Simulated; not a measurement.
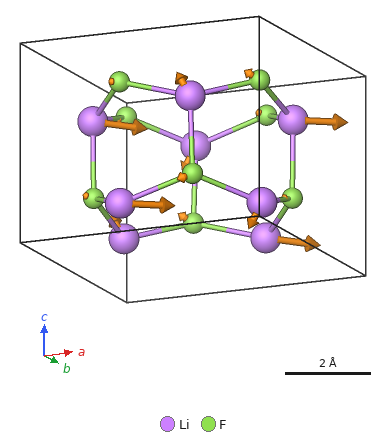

One vibrational mode of crystalline LiF (a generated structure) at the zone centre. Displacements are drawn as orange arrows; their common scale and sign are arbitrary. A ball-and-stick model of the conventional cell (2 times the calculation's cell), seen from a free direction. Lengths and directions refer to the drawn axes.

Method: DFT PBE, scalar-relativistic, plane waves, PAW. (plane-wave cutoff 420 eV; k-point mesh 6 × 6 × 6; occupations fixed; no spin polarisation)

Frequencies are those without the non-analytic (LO–TO) term.

Question: What mode is this, and where does it lie in the spectrum?

Answer: This is the E mode (doubly degenerate; one member of the set is drawn) at 390 cm⁻¹, optical level 11 of 16, counted from below, infrared- and Raman-active by symmetry. The kinetic energy is shared as Li 86 %, F 14 %. Its infrared intensity is 11 (D/Å)²/amu for the set.

The PBE phonon run behind this took 17 min of wall time on one thread of Arm Neoverse V1, with a peak memory of 1.3 GiB. The command was `dft run input.yaml --threads 1 --pin off --max-ram 2560MiB --backend cpu --events-out ev --progress --plain --runs-dir out`. The host was shared, and the program was a development build.
